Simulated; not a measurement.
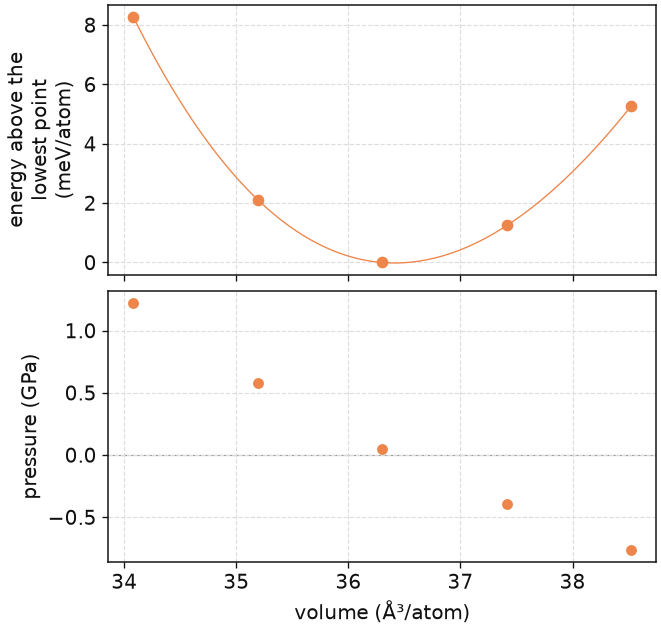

The figure shows the energy above the lowest point and pressure against volume for CsCl, space group Pm-3m (No. 221) (one of a set of cubic test structures, which need not be the stable phase).

How it was computed, with a development build: equation of state of a cubic crystal from periodic Kohn-Sham density functional theory without spin, third-order Birch-Murnaghan fit to the free energies; pressure corrected for the finite basis. Level: HSE06.

structure type CsCl; atoms in cell 2; space group number 221; lattice centring simple cubic; k mesh 4×4×4; occupation method Fermi–Dirac; occupation width 0.05 eV; wave cutoff 700 eV; datasets hard PAW; density tolerance 1e-10 eV; bands 17; density cutoff ratio 4; search for lower states default; exchange singularity regularized.

**Give the fitted equation-of-state parameters.**

A third-order Birch–Murnaghan fit gives V0 = 36.41 Å³/atom, B0 = 15.5 GPa and B′ = 5.1.

**How does the pressure vary with volume?**

It falls from 1.219 GPa at volume 34.08 Å³/atom to −0.760 GPa at 38.53 Å³/atom, and changes sign near 36.4 Å³/atom.

Keep in mind: pseudopotentials made with PBE, not this functional.

The computed values:

| volume (Å³/atom) | energy above the lowest point (meV/atom) | pressure (GPa) |
| --- | --- | --- |
| 34.08 | 8.28 | 1.219 |
| 35.19 | 2.11 | 0.580 |
| 36.30 | 0.00 | 0.050 |
| 37.41 | 1.25 | −0.390 |
| 38.53 | 5.28 | −0.760 |
